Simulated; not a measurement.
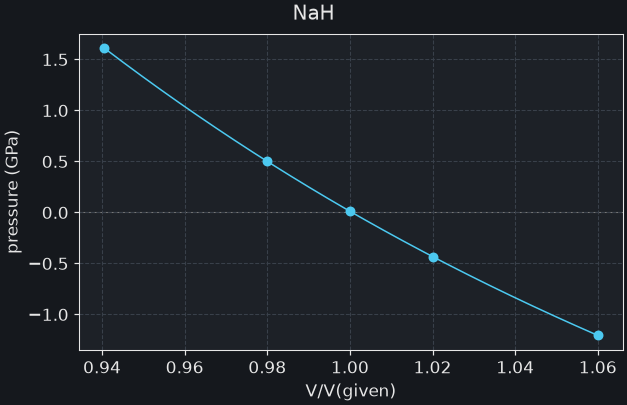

Caption: Pressure against V/V(given) for NaH, space group Fm-3m (No. 225) (cell built by us, not taken from a database).

V(given) is 14.09 Å³/atom.

The pressure falls from 1.612 GPa at V/V(given) 0.941 to −1.206 GPa at 1.060, and changes sign near 1.000. The volume at zero pressure from a fit of the pressures is 14.1 Å³/atom. The bulk modulus from that fit is 23.4 GPa.

How it was computed, with an electronic-structure code: periodic Kohn-Sham DFT of a crystal at fixed atoms, scaled to the stated factor times the given cell; pressure positive in compression. Level: PBE.

- method: frozen-core PAW
- relativity: scalar
- k mesh: 12×12×12
- occupations: Fermi–Dirac
- smearing width: 0.08 eV
- wave cutoff: 420 eV
- PAW set: soft_2

Cell as given: a = 3.416 Å, b = 3.416 Å, c = 3.416 Å, α = 60.00°, β = 60.00°, γ = 60.00°; 2 atoms.

Timing: 5 timed runs behind this (inputs of 2 atoms) took 1.9 to 14 s of wall time each (median 2 s), on one thread (processor not recorded). The program was a development build.
